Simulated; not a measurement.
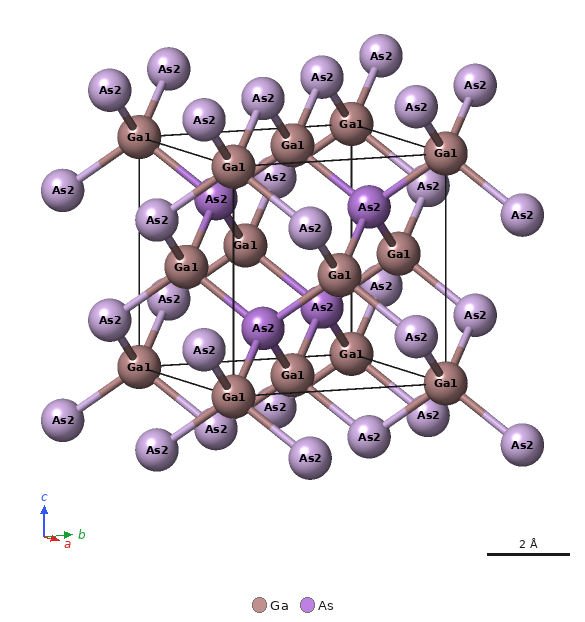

**Figure 1.** The structure (ball-and-stick view of the cell 4 times as large as that of the calculation, set on its symmetry axes, seen slightly off an axis; neighbours outside the cell are drawn fainter; atoms are numbered from 1 in the order of the input). Near neighbours in the crystal (not all of them lie inside the picture): Ga has 4 As at 2.45 Å; As has 4 Ga at 2.45 Å.

# GaAs: band-structure calculation

System: GaAs (F-43m, 2 atoms in the cell).
Method: DFT, PBE, plane waves, PAW, no spin polarisation.

The structure was built on a prototype by a generator. The geometry comes from this level: r2SCAN. Figures and captions count atoms from 1; the log counts them from 0 in places.

## Output
```
scf.n_extra_bands = 4 over 14 filled bands (N_el = 28.0): the run solves 18 bands
Engine: dft, aarch64-unknown-linux-gnu
Pseudopotentials: kind: paw
Pseudopotential: Ga, paw, valence charge 13, recommended cutoff 420 eV (normal), Ga.paw
Pseudopotential: As, paw, valence charge 15, recommended cutoff 420 eV (normal), As.paw
Functional definition: PBE
  parameter kappa = 0.804
  parameter beta = 0.06672455060314922
  exchange = pbe_x(kappa = kappa, mu = beta*pi^2/3)
  correlation = pbe_c(beta = beta)
Crystal: 2 atoms, lattice volume = 45.479 Å³
Basis set: ecut = 420 eV, 893 PW (Γ), exchange–correlation on 54×54×54 points (8 copies of the dense FFT grid, shifted against one another)
Bands: 18, of which v1, the nominal top of the filled ones, is band 14 counted from 1 (13 counted from 0)
Symmetry: 24 space group operations
Space group: F-43m (ITA 216), of the structure as read, at distance tolerance 3.6e-5 Å
k-points: 29 of 512 (time reversal used)
Non-local potential: Ga, projectors of the file, l = 0: 2, l = 1: 2, l = 2: 3, l = 3: 1
Non-local potential: As, projectors of the file, l = 0: 2, l = 1: 2, l = 2: 3, l = 3: 1
PAW form: soft (Blöchl's): semilocal exchange-correlation on the pseudo side does not see the compensation charge
PAW one-centre angular grid: Ga, 590 points (default); XC on 64 Gauss nodes
PAW one-centre angular grid: As, 590 points (default); XC on 64 Gauss nodes
Initial density: superposition of atomic densities (neutral atoms: chi_scale 0, normalization atom), corrected by the library's trained network
Initial wavefunctions: pseudopotential atomic-orbital guess
Functional: x = pbe(κ = 0.804, μ = 0.2195149727645171), c = pbe(β = 0.06672455060314922)
SCF iter   1: F=—  HF=-8639.840637 eV  |F-HF|=—  |Δ(HF+E_count)|=         —  Δρ=1.79e-3  dr2=2.44e-3  ethr=1.77e-3  ⟨swp⟩=6.0  Hψ=2444  notcnv=0
preconditioner: auto → none  [insulator: Δε(μ)=0.458 eV  Ē_g=15.459 eV  σ=0.020 eV  W_gap=1.00  n_scr=14 (ndim 8)  ℏωp=23.4 eV  f_vac=0.091  D(μ)=0.00/eV (n_scr^D=0)  ε∞_Penn≈3.3]
SCF iter   2: F=—  HF=-8639.839754 eV  |F-HF|=—  |Δ(HF+E_count)|=   8.83e-4  Δρ=8.56e-4  dr2=2.99e-4  ethr=8.72e-6  ⟨swp⟩=2.0  Hψ=1131  notcnv=0
SCF iter   3: F=—  HF=-8639.839679 eV  |F-HF|=—  |Δ(HF+E_count)|=   7.57e-5  Δρ=2.62e-4  dr2=3.73e-5  ethr=1.07e-6  ⟨swp⟩=2.0  Hψ=838  notcnv=0
SCF iter   4: F=—  HF=-8639.839692 eV  |F-HF|=—  |Δ(HF+E_count)|=   1.39e-5  Δρ=1.35e-4  dr2=1.13e-5  ethr=1.33e-7  ⟨swp⟩=2.1  Hψ=754  notcnv=0
SCF iter   5: F=—  HF=-8639.839700 eV  |F-HF|=—  |Δ(HF+E_count)|=   7.40e-6  Δρ=3.84e-5  dr2=7.30e-7  ethr=4.04e-8  ⟨swp⟩=2.0  Hψ=638  notcnv=0
SCF iter   6: F=-8639.839700 eV  HF=-8639.839700 eV  |F-HF|=3.28e-9  |Δ(HF+E_count)|=   5.07e-7  Δρ=5.93e-6  dr2=2.24e-8  ethr=3.57e-10  ⟨swp⟩=9.1  Hψ=3798  notcnv=0
SCF 1 converged in 6 iterations: F = -8639.839700 eV  dr2 = 2.24e-8
  Residual-converged pass: ⟨swp⟩=1.0  Hψ=639  notcnv=0  max |occ|·‖R‖ = 7.0e-9 eV (tolerance 1.0e-8 eV)  dr2=2.24e-8  dr2_onsite=7.42e-9  max |Δocc| = 3.4e-14
  greatest PAW one-centre occupation: 0.999 electrons in one spin orbital (limit 2), on the As atom at site 1 (counted from 0), in its partial waves of l = 2
NSCF: frozen V_eff on 62 k-points
SCF converged after 6 iterations
Free energy (F): -8639.839700 eV
Harris-Foulkes:  -8639.839700 eV  (|F-HF|=3.28e-9)
Internal energy: -8639.839700 eV  (E = F + TS)
E sigma→0 (E₀):  -8639.839700 eV
Entropy (-TS):   -0.000000 eV (-0.000 meV/atom)
Fermi energy:    8.338497 eV
--- Per-component energies (eV) ---
  E_band       = -314.096034
  E_kinetic    = 219.305089
  E_local      = -3925.132515  (includes V_loc(G=0)·N_el)
  E_nonlocal   = -245.771924
  E_hartree    = 1977.254239
  E_xc         = -148.404747
  E_vxc        = -137.406605  (∫ρ·V_xc dr)
  E_paw        = -3824.301313  (= ΣΔE_a)
  E_vpaw       = -179.599888  (= ΣTr[D̂ρ^β])
  E_aug_tail   = -0.000129  (compensation charges beyond the density's cutoff)
  E_ewald      = -2692.788402
  E_smearing   = -0.000000  (= −TS)
  E_closure    = -0.000000  (closes the sum)
  Σ components = -8639.839700   (vs F -8639.839700, Δ=0.00e0)
--- Forces (eV/Å), atoms counted from 1 ---
  atom   1  Ga     0.00000000    -0.00000000     0.00000000
  atom   2  As    -0.00000000    -0.00000000    -0.00000000
  max |Σ_I F_I| component: 2.04e-16 eV/Å
--- Stress (GPa, compression-positive) ---
        2.774025       0.000000      -0.000000
       -0.000000       2.774025       0.000000
       -0.000000       0.000000       2.774025
  P = ⅓ Tr σ = 2.7740 GPa (27.740 kbar)
--- Band table (eV; the first three rows and the last of 29) ---
  k-point 0: bands = ["-27.0326", "-27.0326", "-27.0326", "-27.0230", "-27.0230", "-6.6772", "-6.6772", "-6.6772", "-6.5999", "-6.5999", "-4.5858", "8.0945", "8.0945", "8.0945", "8.5605", "11.8319", "11.8319", "11.8319"]
  k-point 1: bands = ["-27.0325", "-27.0324", "-27.0324", "-27.0230", "-27.0230", "-6.6906", "-6.6737", "-6.6737", "-6.6001", "-6.6001", "-4.4049", "6.1294", "7.8613", "7.8613", "9.6543", "12.1763", "12.1763", "12.2803"]
  k-point 2: bands = ["-27.0324", "-27.0321", "-27.0321", "-27.0229", "-27.0229", "-6.7198", "-6.6661", "-6.6661", "-6.5997", "-6.5997", "-3.9001", "3.9725", "7.4238", "7.4238", "9.5257", "12.6920", "12.6920", "14.0190"]
  k-point 28: bands = ["-27.0323", "-27.0319", "-27.0308", "-27.0232", "-27.0224", "-6.7751", "-6.6462", "-6.6338", "-6.6103", "-6.5963", "-2.0582", "1.4985", "4.5948", "4.7877", "12.6866", "12.8151", "13.4887", "14.1409"]
```

## File rho_z.tsv
```
# z_ang	rho[e/angstrom^3]
# format = dft-planar-average/11
# lattice	0.000000000	2.833085079	2.833085079
# lattice	2.833085079	0.000000000	2.833085079
# lattice	2.833085079	2.833085079	0.000000000
# sites	2
# site	31	0.000000000	0.000000000	0.000000000
# site	33	1.416542540	1.416542540	1.416542540
0.000000	1.400453e0
0.148392	1.293469e0
0.296784	1.035028e0
0.445176	8.803666e-1
0.593568	9.378186e-1
0.741961	1.136698e0
0.890353	1.318217e0
1.038745	1.337793e0
1.187137	1.156977e0
1.335529	8.587227e-1
1.483921	5.678954e-1
1.632313	3.599627e-1
1.780705	2.394413e-1
1.929098	1.765457e-1
2.077490	1.422773e-1
2.225882	1.208489e-1
2.374274	1.067780e-1
2.522666	9.869534e-2
2.671058	9.677710e-2
2.819450	1.015451e-1
2.967842	1.150148e-1
3.116235	1.412808e-1
3.264627	1.901917e-1
3.413019	2.896639e-1
3.561411	4.908836e-1
3.709803	8.261306e-1
3.858195	1.203661e0
```

## File v_z.tsv
```
# z_ang	v_es[eV]	v_tot[eV]
# format = dft-planar-average/11
# xc	pbe
# density_cutoff_ev	1680
# datasets	Ga=:simpson_from_first_knot:soft	As=:simpson_from_first_knot:soft
# lattice	0.000000000	2.833085079	2.833085079
# lattice	2.833085079	0.000000000	2.833085079
# lattice	2.833085079	2.833085079	0.000000000
# sites	2
# site	31	0.000000000	0.000000000	0.000000000
# site	33	1.416542540	1.416542540	1.416542540
0.000000	2.464506e0	-8.586940e0
0.148392	1.715441e0	-9.670260e0
0.296784	1.431669e0	-1.018116e1
0.445176	1.703375e0	-1.002590e1
0.593568	2.439816e0	-9.270192e0
0.741961	3.462019e0	-8.096517e0
0.890353	4.559162e0	-6.753194e0
1.038745	5.500577e0	-5.490551e0
1.187137	6.090833e0	-4.499180e0
1.335529	6.334130e0	-3.781854e0
1.483921	6.466282e0	-3.110905e0
1.632313	6.737607e0	-2.255229e0
1.780705	7.311166e0	-1.109546e0
1.929098	8.199182e0	2.954721e-1
2.077490	9.200813e0	1.746971e0
2.225882	1.000240e1	2.910313e0
2.374274	1.041944e1	3.581528e0
2.522666	1.050249e1	3.793776e0
2.671058	1.032459e1	3.617348e0
2.819450	9.859821e0	3.049606e0
2.967842	9.064930e0	2.025968e0
3.116235	8.043069e0	5.927202e-1
3.264627	6.986549e0	-1.050970e0
3.413019	6.011980e0	-2.712066e0
3.561411	5.139559e0	-4.275941e0
3.709803	4.315040e0	-5.732716e0
3.858195	3.415634e0	-7.184334e0
```

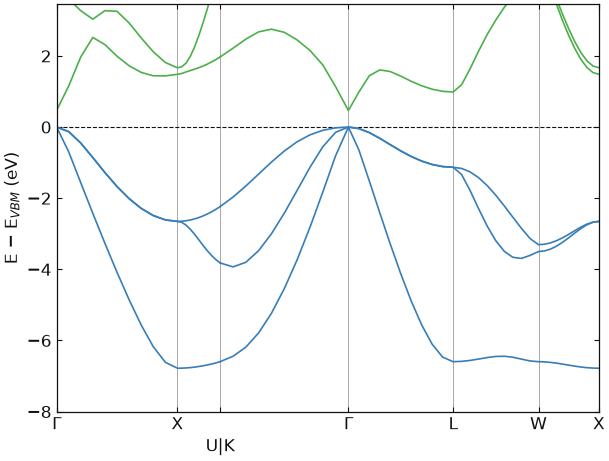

**Figure 2.** Band structure along Γ–X–U|K–Γ–L–W–X, with energies from the valence-band top. There is a gap of 0.47 eV on this path, direct, at Γ.

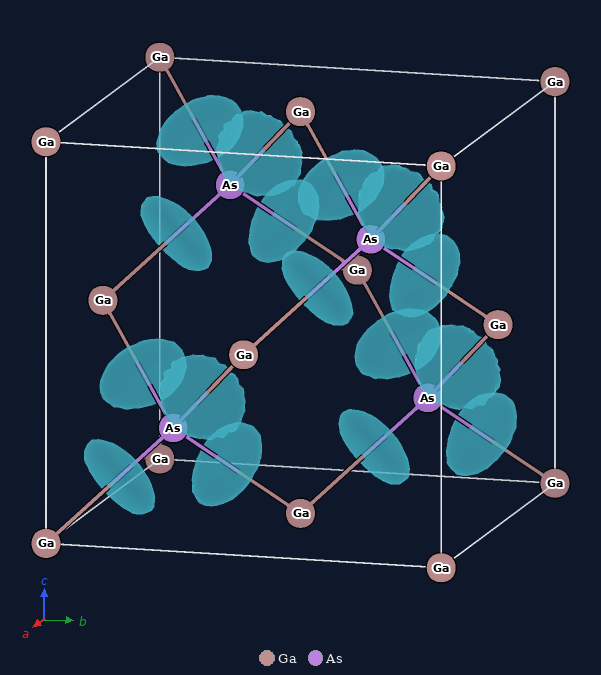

**Figure 3.** Isosurface of the electron localisation function at 0.7 (cyan), seen slightly off an axis. Core shells and regions of very low density are left out. Sticks mark near contacts. The outline is the cell set on symmetry axes. The ELF exceeds this value in 16 regions between bonded As–Ga atoms (shared pairs), counted in one cell of 8 atoms. Profiles from the grid: Ga–As (2.45 Å): the ELF peaks at about 0.80 between the atoms (a shared electron pair). Core electrons are frozen (PAW), so the fields are smoothed inside the atomic spheres.

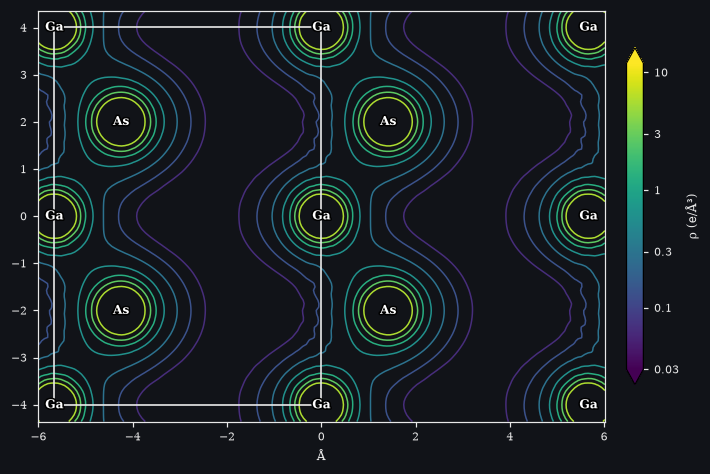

**Figure 4.** Valence electron density on the (011) plane of the conventional cell. Atoms in the plane: Ga and As. Ga–As (2.45 Å): ρ is about 0.49 e/Å³ halfway. Away from the nuclei the density in this plane falls to 0.01 e/Å³ at its lowest.

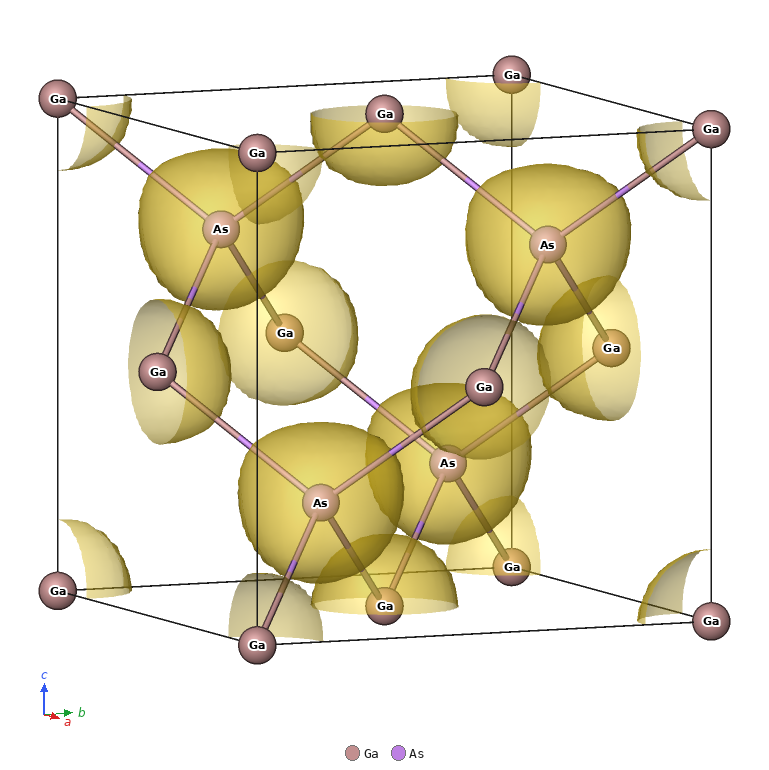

**Figure 5.** Isosurface of the valence electron density at 0.6 e/Å³ (yellow), seen slightly off an axis. Sticks mark near contacts. The outline is the cell set on symmetry axes. At this value the density breaks into separate islands; it holds about 75 % of the electrons treated as valence (semicore included). It is pinched off along the Ga–As (2.45 Å) contacts. On the grid the lowest density along these lines, outside the cores, is 0.48 e/Å³ (Ga–As, 2.45 Å).

This output came from the following input.

## The input
```yaml
crystal:
  lattice:
    - [0.0, 2.8330850794, 2.8330850794]
    - [2.8330850794, 0.0, 2.8330850794]
    - [2.8330850794, 2.8330850794, 0.0]
  atoms:
    - { symbol: Ga, position: [0.0, 0.0, 0.0] }
    - { symbol: As, position: [0.25, 0.25, 0.25] }
kpoints:
  mp_grid: { grid: [8, 8, 8] }
  band_path:
    path:
      - [[0.0, 0.0, 0.0], [-0.5, -0.5, -7.64934817335e-34], [-0.375, -0.375, 0.25]]
      - [[-0.375, 5.918612365875e-18, 0.375], [0.0, 0.0, 0.0], [1.572557373082e-17, 1.572557373082e-17, 0.5], [-0.5, -0.25, 0.25], [-0.5, -0.5, -7.64934817335e-34]]
    npoints: 10
hamiltonian:
  xc: pbe
scf:
  occupations: { method: fermi_dirac, width: 0.02 }
  n_extra_bands: 4
output:
  forces: true
  stress: true
  eigenvalues: true
  write_density: true
  write_potential: true
  elf: true
  volumetric_format: npy
```

Launch command:
```bash
dft run input.yaml --threads 4 --pin off --max-ram 7372MiB --backend cpu --events-out ev --progress --plain --runs-dir out
```

## Key numbers

| quantity | value |
| --- | --- |
| outcome | converged |
| space group (tolerance 0.01 Å) | F-43m (216) |
| electrons treated | 28 |
| free energy | −8639.8397 eV |
| Fermi energy | 8.338 eV |
| band gap | 0.47 eV |
| pressure | 2.77 GPa |
| largest force (length of the vector) | under 0.001 eV/Å |
| hardware | 4 threads of Arm Neoverse V1, 24 GiB of memory available, shared host |
| wall time | 1.5 s (CPU time 5.3 s) |
| peak memory | 0.34 GiB |
